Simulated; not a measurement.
**TiO$_{2}$: field-gradient calculation**

- system: TiO$_{2}$ (Pbcn, 12 atoms in the cell)
- method: DFT, PBE, plane-wave PAW, default files, scalar-relativistic, frozen cores not responding, no spin polarisation

It belongs to a series of runs on one base structure; here: cores kept from responding at the relaxed positions. Figures and captions count atoms from 1; the log counts them from 0 in places.

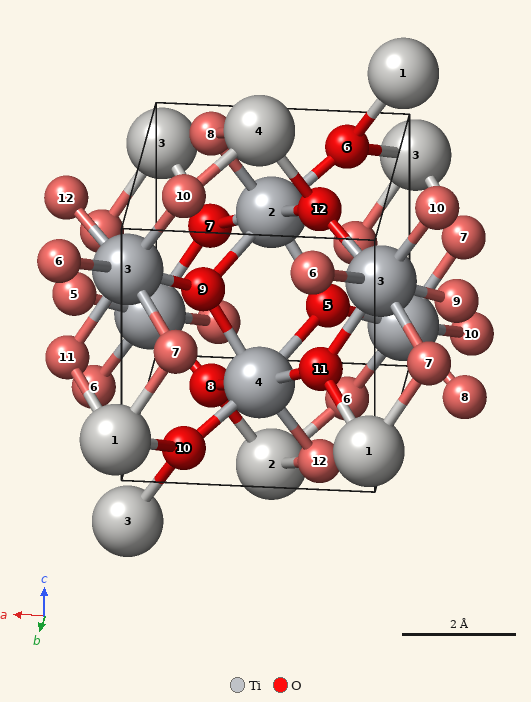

*The structure (ball-and-stick view of the cell of the calculation, seen at an oblique angle; neighbours outside the cell are drawn fainter; atoms are numbered from 1 in the order of the input).*

## Summary

| quantity | value |
| --- | --- |
| outcome | converged |
| space group (tolerance 0.01 Å) | Pbcn (60) |
| electrons treated | 96 |
| free energy | −14554.6140 eV |
| Fermi energy | 10.408 eV |
| gap on the k-point mesh | 2.67 eV |
| pressure | 5.74 GPa |
| field gradient V_zz (10²¹ V/m²) | Ti 2.88, Ti 2.88, Ti 2.88, Ti 2.88, O −2.80, O −2.80, O −2.80, O −2.80 (the first 8 of 12 sites) |
| largest force (length of the vector), held atoms and coordinates included | 0.021 eV/Å |
| hardware | 1 thread of an Arm (aarch64) CPU, shared host |
| wall time | 16 s |
| peak memory | 0.45 GiB |

## Remarks

The cell is under a pressure of 5.7 GPa at this level, so it is not at its volume of zero pressure.

## Input
```yaml
crystal:
  lattice:
    - [4.5318, 0.0, 0.0]
    - [0.0, 5.5019, 0.0]
    - [0.0, 0.0, 4.9063]
  atoms:
    - { symbol: Ti, position: [0.0, 0.17584131, 0.25] }
    - { symbol: Ti, position: [0.5, 0.32415869, 0.75] }
    - { symbol: Ti, position: [0.0, 0.82415869, 0.75] }
    - { symbol: Ti, position: [0.5, 0.67584131, 0.25] }
    - { symbol: O, position: [0.2701522159, 0.3823927898, 0.419510187] }
    - { symbol: O, position: [0.2298477841, 0.1176072102, 0.919510187] }
    - { symbol: O, position: [0.7701522159, 0.1176072102, 0.580489813] }
    - { symbol: O, position: [0.7298477841, 0.3823927898, 0.080489813] }
    - { symbol: O, position: [0.7298477841, 0.6176072102, 0.580489813] }
    - { symbol: O, position: [0.7701522159, 0.8823927898, 0.080489813] }
    - { symbol: O, position: [0.2298477841, 0.8823927898, 0.419510187] }
    - { symbol: O, position: [0.2701522159, 0.6176072102, 0.919510187] }
kpoints:
  mp_grid: { grid: [5, 4, 4] }
scf:
  occupations: { method: fermi_dirac, width: 0.02 }
hamiltonian:
  xc: pbe
  pseudopotentials: { kind: paw, frozen_core: stored }
output:
  forces: true
  stress: true
  populations: true
  efg:
    quadrupole_moments_barn: { Ti: 0.247, O: -0.02558 }
    contact_densities: true
  write_density: true
  write_potential: true
  elf: true
  volumetric_format: npy
```

Launch command:
```bash
dft run input.yaml --threads 1 --pin off --max-ram 2560MiB --backend cpu --events-out ev --progress --plain --runs-dir out
```

## The program's output
```
Engine: dft, aarch64-unknown-linux-gnu
Pseudopotentials: kind: paw
Pseudopotential: Ti, paw, valence charge 12, recommended cutoff 420 eV (normal), Ti.paw
Pseudopotential: O, paw, valence charge 6, recommended cutoff 420 eV (normal), O.paw
Functional definition: PBE
  parameter kappa = 0.804
  parameter beta = 0.06672455060314922
  exchange = pbe_x(kappa = kappa, mu = beta*pi^2/3)
  correlation = pbe_c(beta = beta)
Crystal: 12 atoms, lattice volume = 122.331 Å³
Basis set: ecut = 420 eV, 2409 PW (Γ), exchange–correlation on 64×80×72 points (8 copies of the dense FFT grid, shifted against one another)
Bands: 60, of which v1, the nominal top of the filled ones, is band 48 counted from 1 (47 counted from 0)
Symmetry: 8 space group operations
Space group: Pbcn (ITA 60), of the structure as read, at distance tolerance 5.0e-5 Å
k-points: 27 of 80
Non-local potential: Ti, projectors of the file, l = 0: 3, l = 1: 2, l = 2: 3, l = 3: 1
Non-local potential: O, projectors of the file, l = 0: 2, l = 1: 2, l = 2: 1
PAW form: soft (Blöchl's): semilocal exchange-correlation on the pseudo side does not see the compensation charge
PAW one-centre angular grid: Ti, 590 points (default); XC on 64 Gauss nodes
PAW one-centre angular grid: O, 110 points (default); XC on 64 Gauss nodes
Initial density: superposition of atomic densities (neutral atoms: chi_scale 0, normalization atom), corrected by the library's trained network
Initial wavefunctions: pseudopotential atomic-orbital guess
Functional: x = pbe(κ = 0.804, μ = 0.2195149727645171), c = pbe(β = 0.06672455060314922)
SCF iter   1: F=—  HF=-14554.612043 eV  |F-HF|=—  |Δ(HF+E_count)|=         —  Δρ=3.93e-3  dr2=6.23e-3  ethr=1.77e-3  ⟨swp⟩=5.0  Hψ=6082  notcnv=0  defer=4
preconditioner: auto → Resta (q_TF=auto, 2.620 Å⁻¹)  ε∞=8.9  [insulator: Δε(μ)=2.651 eV  Ē_g=9.572 eV  σ=0.020 eV  W_gap=1.00  n_scr=34 (ndim 8)  ℏωp=26.9 eV  f_vac=0.015  D(μ)=0.00/eV (n_scr^D=0)  ε∞_Penn≈8.9]
SCF iter   2: F=—  HF=-14554.613290 eV  |F-HF|=—  |Δ(HF+E_count)|=   1.25e-3  Δρ=2.11e-3  dr2=1.92e-3  ethr=6.49e-6  ⟨swp⟩=2.4  Hψ=2654  notcnv=0  defer=174
SCF iter   3: F=—  HF=-14554.613903 eV  |F-HF|=—  |Δ(HF+E_count)|=   6.13e-4  Δρ=1.09e-3  dr2=5.86e-4  ethr=2.00e-6  ⟨swp⟩=2.0  Hψ=2244  notcnv=0  defer=174
SCF iter   4: F=—  HF=-14554.614169 eV  |F-HF|=—  |Δ(HF+E_count)|=   2.66e-4  Δρ=1.36e-4  dr2=1.09e-5  ethr=6.11e-7  ⟨swp⟩=2.0  Hψ=2075  notcnv=0  defer=174
SCF iter   5: F=—  HF=-14554.614000 eV  |F-HF|=—  |Δ(HF+E_count)|=   1.69e-4  Δρ=3.41e-5  dr2=8.38e-7  ethr=1.13e-8  ⟨swp⟩=2.0  Hψ=2353  notcnv=0  defer=174
SCF iter   6: F=-14554.614000 eV  HF=-14554.614000 eV  |F-HF|=4.71e-8  |Δ(HF+E_count)|=   7.74e-7  Δρ=7.47e-6  dr2=6.42e-8  ethr=1.04e-10  ⟨swp⟩=12.1  Hψ=11015  notcnv=0
SCF 1 converged in 6 iterations: F = -14554.614000 eV  dr2 = 6.42e-8
  greatest PAW one-centre occupation: 0.999 electrons in one spin orbital (limit 2), on the Ti atom at site 3 (counted from 0), in its partial waves of l = 0
```

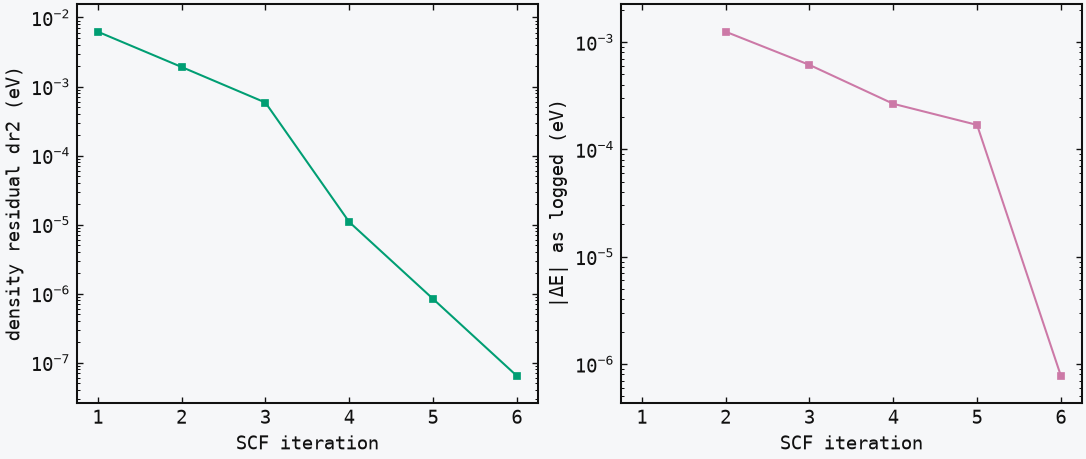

*Convergence of the self-consistent field: density residual dr2 and size of the energy change against the SCF iteration.*

The residual falls at every step.

```
SCF converged after 6 iterations
Free energy (F): -14554.614000 eV
Harris-Foulkes:  -14554.614000 eV  (|F-HF|=4.71e-8)
Internal energy: -14554.614000 eV  (E = F + TS)
E sigma→0 (E₀):  -14554.614000 eV
Fermi energy:    10.408289 eV
--- Per-component energies (eV) ---
  E_band       = -744.546758
  E_kinetic    = 2496.400581
  E_local      = -5956.003763  (includes V_loc(G=0)·N_el)
  E_nonlocal   = 394.123895
  E_hartree    = 2261.242777
  E_xc         = -986.040542
  E_vxc        = -1248.877733  (∫ρ·V_xc dr)
  E_paw        = -5444.798485  (= ΣΔE_a)
  E_vpaw       = -952.688257  (= ΣTr[D̂ρ^β])
  E_aug_tail   = 0.020088  (compensation charges beyond the density's cutoff)
  E_ewald      = -7319.558552
  E_smearing   = -0.000000  (= −TS)
  E_closure    = 0.000000  (closes the sum)
  Σ components = -14554.614000   (vs F -14554.614000, Δ=0.00e0)
--- Forces (eV/Å), atoms counted from 1 ---
  atom   1  Ti     0.00000000    -0.00640100     0.00000000
  atom   2  Ti     0.00000000     0.00640100     0.00000000
  atom   3  Ti     0.00000000     0.00640100     0.00000000
  atom   4  Ti     0.00000000    -0.00640100     0.00000000
  atom   5  O      0.01536396     0.01156986     0.00836740
  atom   6  O     -0.01536396    -0.01156986     0.00836740
  atom   7  O      0.01536396    -0.01156986    -0.00836740
  atom   8  O     -0.01536396     0.01156986    -0.00836740
  atom   9  O     -0.01536396    -0.01156986    -0.00836740
  atom  10  O      0.01536396     0.01156986    -0.00836740
  atom  11  O     -0.01536396     0.01156986     0.00836740
  atom  12  O      0.01536396    -0.01156986     0.00836740
  max |Σ_I F_I| component: 1.21e-17 eV/Å
--- Stress (GPa, compression-positive) ---
        6.100419       0.000000       0.000000
        0.000000       6.162765       0.000000
        0.000000       0.000000       4.958385
  P = ⅓ Tr σ = 5.7405 GPa (57.405 kbar)
--- PAW observables at the nuclei: V_zz in 10²¹ V/m², potentials from the cell's mean, atoms counted from 1 ---
  atom   1  Ti V_zz =    +2.879142   η = 0.5130   by run symmetry: allowed   C_q = +17.1955 MHz
            electrostatic potential = -2527.549585 V   contact ρ = 56792.314296 e/Å³
  atom   2  Ti V_zz =    +2.879142   η = 0.5130   by run symmetry: allowed   C_q = +17.1955 MHz
            electrostatic potential = -2527.549585 V   contact ρ = 56792.314296 e/Å³
  atom   3  Ti V_zz =    +2.879142   η = 0.5130   by run symmetry: allowed   C_q = +17.1955 MHz
            electrostatic potential = -2527.549585 V   contact ρ = 56792.314296 e/Å³
  atom   4  Ti V_zz =    +2.879142   η = 0.5130   by run symmetry: allowed   C_q = +17.1955 MHz
            electrostatic potential = -2527.549585 V   contact ρ = 56792.314296 e/Å³
  atom   5  O  V_zz =    -2.804405   η = 0.5339   by run symmetry: allowed   C_q = +1.7346 MHz
            electrostatic potential = -625.145424 V   contact ρ = 2157.545190 e/Å³
  atom   6  O  V_zz =    -2.804405   η = 0.5339   by run symmetry: allowed   C_q = +1.7346 MHz
            electrostatic potential = -625.145424 V   contact ρ = 2157.545190 e/Å³
  atom   7  O  V_zz =    -2.804405   η = 0.5339   by run symmetry: allowed   C_q = +1.7346 MHz
            electrostatic potential = -625.145424 V   contact ρ = 2157.545190 e/Å³
  atom   8  O  V_zz =    -2.804405   η = 0.5339   by run symmetry: allowed   C_q = +1.7346 MHz
            electrostatic potential = -625.145424 V   contact ρ = 2157.545190 e/Å³
  atom   9  O  V_zz =    -2.804405   η = 0.5339   by run symmetry: allowed   C_q = +1.7346 MHz
            electrostatic potential = -625.145424 V   contact ρ = 2157.545190 e/Å³
  atom  10  O  V_zz =    -2.804405   η = 0.5339   by run symmetry: allowed   C_q = +1.7346 MHz
            electrostatic potential = -625.145424 V   contact ρ = 2157.545190 e/Å³
  atom  11  O  V_zz =    -2.804405   η = 0.5339   by run symmetry: allowed   C_q = +1.7346 MHz
            electrostatic potential = -625.145424 V   contact ρ = 2157.545190 e/Å³
  atom  12  O  V_zz =    -2.804405   η = 0.5339   by run symmetry: allowed   C_q = +1.7346 MHz
            electrostatic potential = -625.145424 V   contact ρ = 2157.545190 e/Å³
--- Band table (eV; the first three rows and the last of 27) ---
  k-point 0: bands = ["-47.2535", "-47.2302", "-47.2239", "-47.2179", "-23.7134", "-23.6346", "-23.6049", "-23.5407", "-23.5343", "-23.5272", "-23.5040", "-23.4800", "-23.4327", "-23.4247", "-23.4043", "-23.4013", "-8.7609", "-7.5303", "-7.3803", "-7.1749", "-7.1627", "-7.1135", "-6.9469", "-6.8265", "4.0373", "4.1790", "4.6481", "4.6592", "5.0981", "5.1632", "5.3413", "5.6587", "5.9400", "5.9974", "6.6057", "6.6144", "6.7663", "6.8692", "6.8868", "7.3073", "7.4322", "7.5529", "8.1640", "8.5426", "8.5675", "8.6418", "9.0312", "9.0809", "11.7904", "11.8189", "11.9480", "11.9630", "11.9841", "12.4157", "12.7341", "12.7906", "12.9551", "13.1986", "13.5706", "13.8417"]
  k-point 1: bands = ["-47.2483", "-47.2293", "-47.2248", "-47.2231", "-23.6747", "-23.6614", "-23.6197", "-23.5814", "-23.5062", "-23.4900", "-23.4755", "-23.4608", "-23.4509", "-23.4393", "-23.4366", "-23.4103", "-8.5454", "-7.5738", "-7.4406", "-7.3480", "-7.0929", "-7.0171", "-6.9996", "-6.9009", "4.2527", "4.4132", "4.6632", "4.6762", "4.7024", "5.1558", "5.4025", "5.5432", "5.9271", "6.0969", "6.4290", "6.6217", "6.8323", "6.9859", "7.1905", "7.2074", "7.4694", "7.7710", "7.9766", "8.0901", "8.3161", "8.7898", "8.8263", "8.9786", "11.8751", "11.9377", "11.9549", "12.0212", "12.2735", "12.4120", "12.7099", "12.8789", "13.1245", "13.3400", "13.4138", "13.8591"]
  k-point 2: bands = ["-47.2357", "-47.2357", "-47.2270", "-47.2270", "-23.6681", "-23.6681", "-23.5844", "-23.5844", "-23.5092", "-23.5092", "-23.4618", "-23.4618", "-23.4535", "-23.4535", "-23.4288", "-23.4288", "-8.0152", "-8.0152", "-7.4529", "-7.4529", "-7.0647", "-7.0647", "-6.9365", "-6.9365", "4.2095", "4.2095", "4.8544", "4.8544", "5.1296", "5.1296", "5.5513", "5.5513", "5.9123", "5.9123", "6.5127", "6.5127", "6.6703", "6.6703", "7.0772", "7.0772", "7.6147", "7.6147", "8.0374", "8.0374", "8.6516", "8.6516", "8.7723", "8.7723", "11.7504", "11.7504", "12.1799", "12.1799", "12.6787", "12.6787", "12.8655", "12.8655", "13.1169", "13.1169", "13.6061", "13.6061"]
  k-point 26: bands = ["-47.2313", "-47.2313", "-47.2313", "-47.2313", "-23.6613", "-23.6613", "-23.6588", "-23.6588", "-23.4640", "-23.4640", "-23.4638", "-23.4638", "-23.4316", "-23.4316", "-23.4292", "-23.4292", "-7.6833", "-7.6833", "-7.6530", "-7.6530", "-7.1020", "-7.1020", "-7.0641", "-7.0641", "4.5798", "4.5798", "4.7061", "4.7061", "5.1495", "5.1495", "5.2070", "5.2070", "6.2744", "6.2744", "6.3808", "6.3808", "7.2070", "7.2070", "7.2600", "7.2600", "7.7235", "7.7235", "7.7935", "7.7935", "8.1376", "8.1376", "8.4767", "8.4767", "11.9916", "11.9916", "12.2777", "12.2777", "12.6016", "12.6016", "12.6682", "12.6682", "12.9797", "12.9797", "13.1477", "13.1477"]
--- Löwdin populations: 12 sites ---
  site symbol       q [e]
     0     Ti     10.6438
     1     Ti     10.6438
     2     Ti     10.6438
     3     Ti     10.6438
     4      O      6.6391
     5      O      6.6391
     6      O      6.6391
     7      O      6.6391
     8      O      6.6391
     9      O      6.6391
    10      O      6.6391
    11      O      6.6391
  spilling = 0.003250 (of n_electrons = 96.000000)
```

## File populations.tsv
```
# site	symbol	l	j	q
# orbitals = lowdin
# n_electrons = 96.000000
# spilling = 0.003250
0	Ti	0_3S	-	1.929318
0	Ti	0_4S	-	0.443184
0	Ti	1_3P	-	5.985263
0	Ti	2_3D	-	2.285988
1	Ti	0_3S	-	1.929318
1	Ti	0_4S	-	0.443184
1	Ti	1_3P	-	5.985263
1	Ti	2_3D	-	2.285988
2	Ti	0_3S	-	1.929318
2	Ti	0_4S	-	0.443184
2	Ti	1_3P	-	5.985263
2	Ti	2_3D	-	2.285988
3	Ti	0_3S	-	1.929318
3	Ti	0_4S	-	0.443184
3	Ti	1_3P	-	5.985263
3	Ti	2_3D	-	2.285988
4	O	0_2S	-	1.755664
4	O	1_2P	-	4.883464
5	O	0_2S	-	1.755664
5	O	1_2P	-	4.883464
6	O	0_2S	-	1.755664
6	O	1_2P	-	4.883464
7	O	0_2S	-	1.755664
7	O	1_2P	-	4.883464
8	O	0_2S	-	1.755664
8	O	1_2P	-	4.883464
9	O	0_2S	-	1.755664
9	O	1_2P	-	4.883464
10	O	0_2S	-	1.755664
10	O	1_2P	-	4.883464
11	O	0_2S	-	1.755664
11	O	1_2P	-	4.883464
```

## File rho_z.tsv
```
# z_ang	rho[e/angstrom^3]
# format = dft-planar-average/11
# lattice	4.531800000	0.000000000	0.000000000
# lattice	0.000000000	5.501900000	0.000000000
# lattice	0.000000000	0.000000000	4.906300000
# sites	12
# site	22	0.000000000	0.967461303	1.226575000
# site	22	2.265900000	1.783488697	3.679725000
# site	22	0.000000000	4.534438697	3.679725000
# site	22	2.265900000	3.718411303	1.226575000
# site	8	1.224275812	2.103886890	2.058242830
# site	8	1.041624188	0.647063110	4.511392830
# site	8	3.490175812	0.647063110	2.848057170
# site	8	3.307524188	2.103886890	0.394907170
# site	8	3.307524188	3.398013110	2.848057170
# site	8	3.490175812	4.854836890	0.394907170
# site	8	1.041624188	4.854836890	2.058242830
# site	8	1.224275812	3.398013110	4.511392830
0.000000	6.779675e-1
0.136286	6.911407e-1
0.272572	7.154039e-1
0.408858	7.255263e-1
0.545144	7.247757e-1
0.681431	7.424163e-1
0.817717	7.987281e-1
0.954003	8.820444e-1
1.090289	9.535029e-1
1.226575	9.805335e-1
1.362861	9.535029e-1
1.499147	8.820444e-1
1.635433	7.987281e-1
1.771719	7.424163e-1
1.908006	7.247757e-1
2.044292	7.255263e-1
2.180578	7.154039e-1
2.316864	6.911407e-1
2.453150	6.779675e-1
2.589436	6.911407e-1
2.725722	7.154039e-1
2.862008	7.255263e-1
2.998294	7.247757e-1
3.134581	7.424163e-1
3.270867	7.987281e-1
3.407153	8.820444e-1
3.543439	9.535029e-1
3.679725	9.805335e-1
3.816011	9.535029e-1
3.952297	8.820444e-1
4.088583	7.987281e-1
4.224869	7.424163e-1
4.361156	7.247757e-1
4.497442	7.255263e-1
4.633728	7.154039e-1
4.770014	6.911407e-1
```

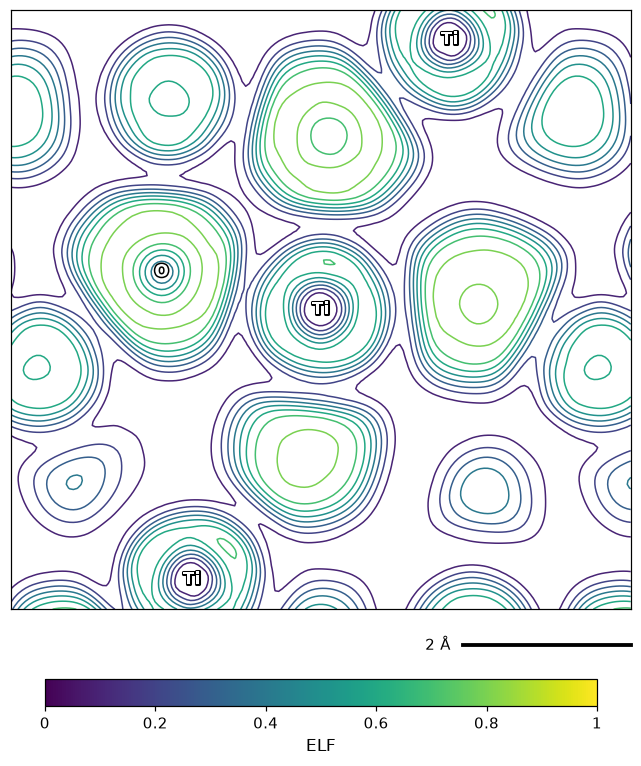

*Electron localisation function on the (111) plane of the conventional cell.*

The section cuts through Ti and O sites. Ti–O (1.95 Å): the ELF is about 0.20 at the midpoint. The strong features right at Ti lie inside the PAW spheres (semicore, d or f shells) and say nothing about bonding. The fields are those of the smooth PAW valence density.
